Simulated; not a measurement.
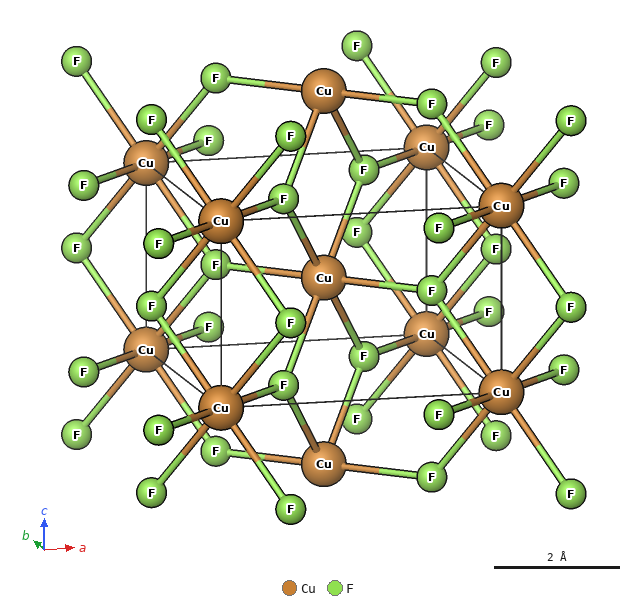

A ball-and-stick rendering, viewed slightly off an axis. One simulation cell is outlined, and atoms on its boundary appear in each equivalent place. Atoms just outside the outline that bond to atoms inside are added.

```xyz
6
Lattice="4.6793 0.0000 0.0000 0.0000 4.6793 0.0000 0.0000 0.0000 3.0760" Properties=species:S:1:pos:R:3 pbc="T T T"
Cu    0.0000    0.0000    0.0000
Cu    2.3397    2.3397    1.5380
F     1.4225    1.4225    0.0000
F     3.2568    3.2568    0.0000
F     3.7622    0.9172    1.5380
F     0.9172    3.7622    1.5380
```

Computational set-up: DFT, PAW plane waves, PBE+U, an energy cutoff of 420 eV, a 5×5×8 k-point grid, Gaussian smearing of 0.033 eV, U_eff = 2.24 eV on Cu d, collinear spins. The state is ferromagnetic.

**List the Bader charges.**

Cu +1.34 e; F -0.67 e.

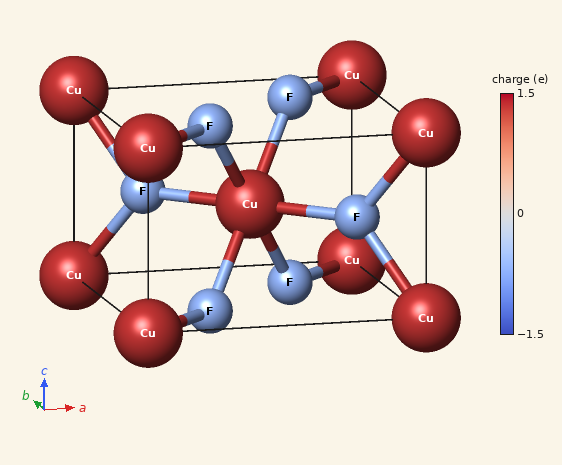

The atoms coloured by those charges.

The geometry is that of a generated cell, made by putting these elements into a known structure type (the compound may or may not exist in this form), without relaxation. A calculation with the program used it as input.

At this level of theory the cell isn't at rest (compressed, at 6 GPa), so its distances can differ from those at equilibrium, the more so the softer the solid, and its magnetic state may change on relaxation.

Run time: the run behind this (6 atoms in its input) took 73 s on one thread (processor not recorded). The program was a development build.
